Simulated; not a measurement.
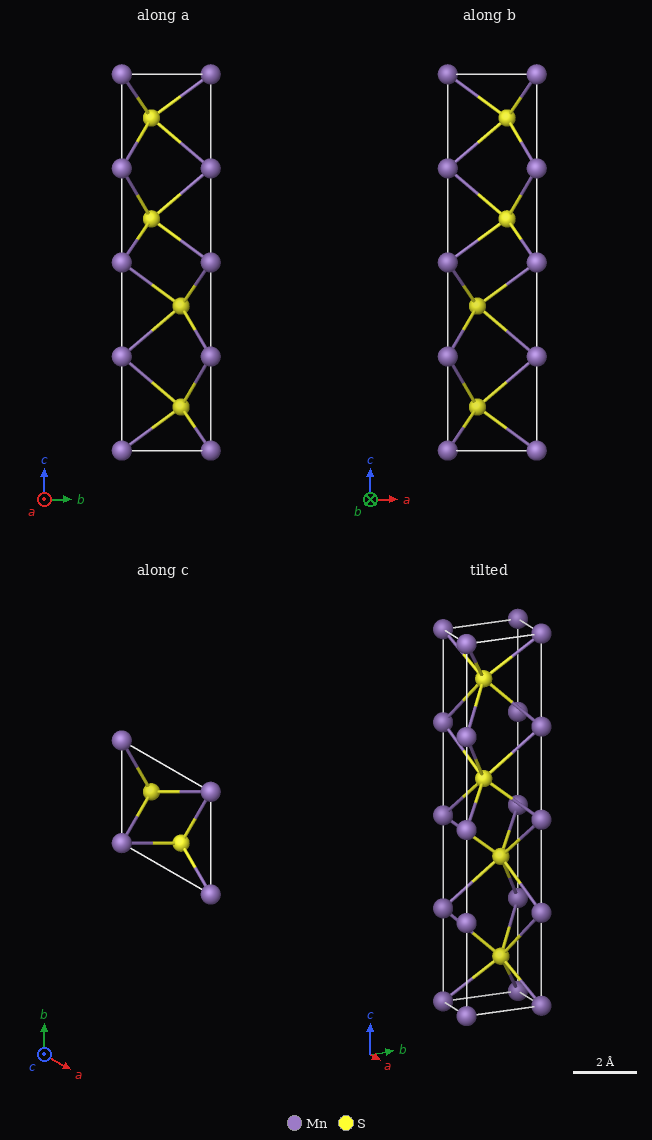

We look at a ball-and-stick model of the crystal along the a axis, along the b axis, along the c axis and slightly off an axis. Thin lines show the conventional unit cell, with boundary atoms drawn in all their periodic places.

Lattice parameters: a = 3.301 Å, b = 3.301 Å, c = 12.097 Å, α = 90.00°, β = 90.00°, γ = 120.00°. Put a along x and b in the xy plane.

> Set out the cell and atoms as a POSCAR file, with free fractional coordinates to two decimals.

```
Mn S
1.0
     3.301    0.000    0.000
    -1.651    2.859    0.000
     0.000    0.000   12.097
Mn S
4 4
Direct
  0.00 0.00 0.25
  0.00 0.00 0.75
  0.00 0.00 0.50
  0.00 0.00 0.00
  0.3333 0.6667 0.38
  0.6667 0.3333 0.62
  0.6667 0.3333 0.88
  0.3333 0.6667 0.12
```

Starting structure: a structure type filled with these elements by a generator (whether the compound takes this form wasn't checked). A relaxation with DFT PBE, scalar-relativistic, plane waves, PAW gave the geometry drawn.

The PBE cell relaxation behind this (8 atoms in its input) took 58 s on one thread of Intel Xeon 6975P-C (Granite Rapids), with a peak memory of 0.86 GiB. The host was shared with other jobs. The program was a development build.
